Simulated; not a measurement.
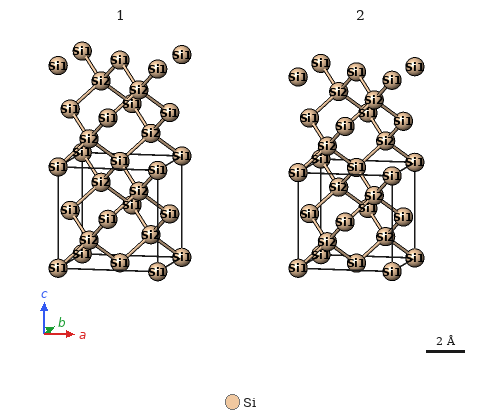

Two geometries of crystalline Si (built on the diamond type), drawn at one scale. One is the start of a relaxation, the other its converged end. Style: ball-and-stick. Shown: the conventional cell (4 times the calculation's cell), repeated 1 × 1 × 2 with one cell outlined, slightly off an axis. Lengths and directions refer to the drawn axes.

Level of theory: DFT, PBEsol, plane waves, PAW. Settings: plane-wave cutoff 420 eV; k-point mesh 8 × 8 × 8; occupations fermi dirac; smearing width 0.03 eV; no spin polarisation; cell and atoms relaxed; force threshold 0.01 eV/Å; at most 120 steps.

Which of the two is the end point?

Answer. Structure 1 is the relaxed one. Over 5 accepted moves (7 points after the start) the energy falls by 0.406 eV per cell of the calculation. All forces vanish by symmetry, so only the cell relaxes. Pressure: 23.47 GPa at the start and 0.00 GPa at the end. At 2 points the geometry stayed and the basis and grid were re-selected for the new cell (energy shift of 3.7 meV per cell of the calculation at most each time). No atom moves by more than 0.005 Å relative to the cell. The drawn cell changes as follows: a = b = c 5.127 → 5.434 Å (+6.0 %); the volume changes by +19.1 %. Near-neighbour distances that change, for instance: Si1–Si2 2.220 → 2.353 Å. The space group stays Fd-3m (No. 227).

The PBEsol relaxation behind this (2 atoms in its input) took 2.1 s on 2 threads of Arm Neoverse V2, with a peak memory of 0.28 GiB. Command: `dft run input.yaml --threads 2 --pin off --max-ram 2211MiB --backend cpu --events-out ev --progress --plain --runs-dir out`. The host was shared, and the program was a development build.
